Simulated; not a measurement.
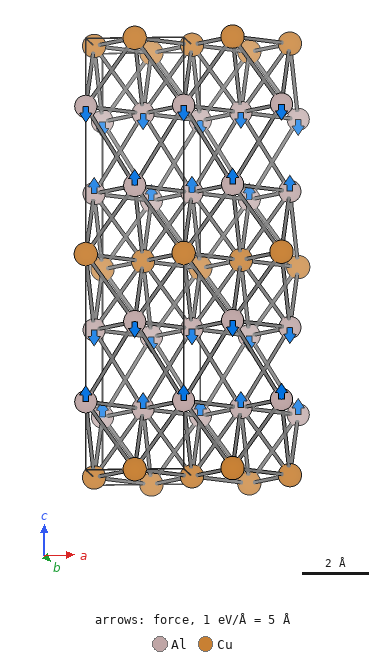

Starting geometry of solid Al$_{2}$Cu (a generated structure, set up in Fmmm) with the computed forces as blue arrows. A ball-and-stick model of the conventional cell (4 times the calculation's cell), repeated 2 × 1 × 1 with one cell outlined, seen from a free direction. Lengths and directions refer to the drawn axes.

Level of theory: DFT PBE, scalar-relativistic, plane waves, PAW.

The input:
```yaml
crystal:
  lattice:
    - [0.0, 2.2548394575, 6.6235397421]
    - [1.503566, 0.0, 6.6235397421]
    - [1.503566, 2.2548394575, 0.0]
  atoms:
    - { symbol: Al, position: [0.8422333309, 0.8422333309, 0.1577666691] }
    - { symbol: Al, position: [0.1577666691, 0.1577666691, 0.8422333309] }
    - { symbol: Cu, position: [0.5, 0.5, 0.5] }
basis:
  ecutwfc: 420
kpoints:
  mp_grid: { grid: [18, 18, 18] }
hamiltonian:
  xc: pbe
scf:
  occupations: { method: gaussian, width: 0.1 }
output:
  forces: true
  stress: true
  eigenvalues: true
relax:
  adjacent_minimum: "off"
  f_tol: 0.01
  max_steps: 80
  cell: { stress_tol: 0.05 }
```

Launched with:
```bash
dft run input.yaml --threads 1 --pin off --max-ram 2560MiB --backend cpu --events-out ev --progress --plain --runs-dir out
```

Q: What follows when this structure is relaxed?

A: It isn't relaxed: the largest force vector, on Al atoms, is 0.10 eV/Å. Measured relative to the changing cell, the final displacements run against the starting forces (cosine between the two patterns −1.00). The largest moves relative to the cell, 0.037 Å, are those of Al1 and Al2. Al2 goes along −c. Cu stays in place. Cell: a 3.007 → 3.937 Å (+30.9 %), b 4.510 → 3.938 Å (−12.7 %), c 13.247 → 11.361 Å (−14.2 %). Volume −1.9 %. Some distances before and after: Al1–Cu3 3.074 → 2.638 Å, Al1–Al2 3.325 → 2.930 Å, Cu3–Cu3 2.710 → 2.784 Å, Al1–Al1 2.710 → 2.784 Å. The space group (tolerance 0.01 Å) goes from Fmmm (No. 69) to I4/mmm (No. 139). The energy falls by 140 meV per atom in 17 accepted moves (21 points after the start). The largest force component goes from 0.1 to under 0.0001 eV/Å. The pressure goes from −0.06 to 0.00 GPa. The line search rejected the trial step at point 9 of the run, counted from 0. The SCF was repeated 3 times at an unchanged geometry on a basis and grid sized afresh for the cell, which shifted the energy by 25.1 meV per atom at most.

The PBE cell relaxation behind this (3 atoms in its input) took 9.6 min on one thread of Intel Xeon Platinum 8488C (Sapphire Rapids), with a peak memory of 0.99 GiB. The host was shared, so the time is rough. The program was a development build.
